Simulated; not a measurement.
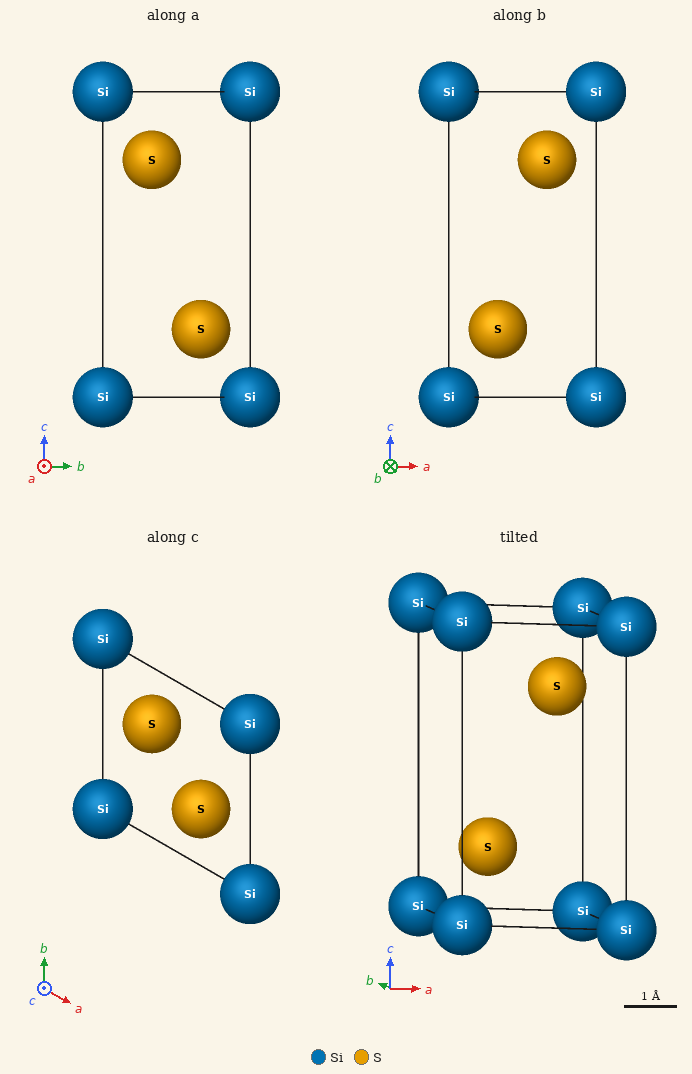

Spheres-only representation of a periodic structure, projected along the a axis, along the b axis, along the c axis and slightly off an axis. The edges of the conventional unit cell are marked.

Lattice parameters: a = 3.2811 Å, b = 3.2811 Å, c = 5.8925 Å, α = 90.000°, β = 90.000°, γ = 120.000°.

Convert the drawing into a CIF with its space group and independent sites, with free fractional coordinates to two decimals.

```cif
data_structure
_symmetry_space_group_name_H-M 'P -3 m 1'
_symmetry_Int_Tables_number 164
_cell_length_a 3.2811
_cell_length_b 3.2811
_cell_length_c 5.8925
_cell_angle_alpha 90.000
_cell_angle_beta 90.000
_cell_angle_gamma 120.000
_cell_volume 54.94
loop_
_atom_site_label
_atom_site_type_symbol
_atom_site_symmetry_multiplicity
_atom_site_Wyckoff_symbol
_atom_site_fract_x
_atom_site_fract_y
_atom_site_fract_z
_atom_site_occupancy
Si1 Si 1 a 0.00 0.00 0.00 1
S1 S 2 d 0.3333 0.6667 0.22 1
```

The structure was taken from a structure type filled with these elements by a generator (whether the compound takes this form wasn't checked). Earlier steps of the study may have refined or changed the cell and positions. An electronic-structure calculation with the program was run on it.

Run time: the run behind this (3 atoms in its input) took 38 s on 2 threads of Arm Neoverse V2, with a peak memory of 0.41 GiB. Command: `dft run input.yaml --threads 2 --pin off --max-ram 3686MiB --backend cpu --events-out ev --progress --plain --runs-dir out`. The host was shared with other jobs. The program was a development build.
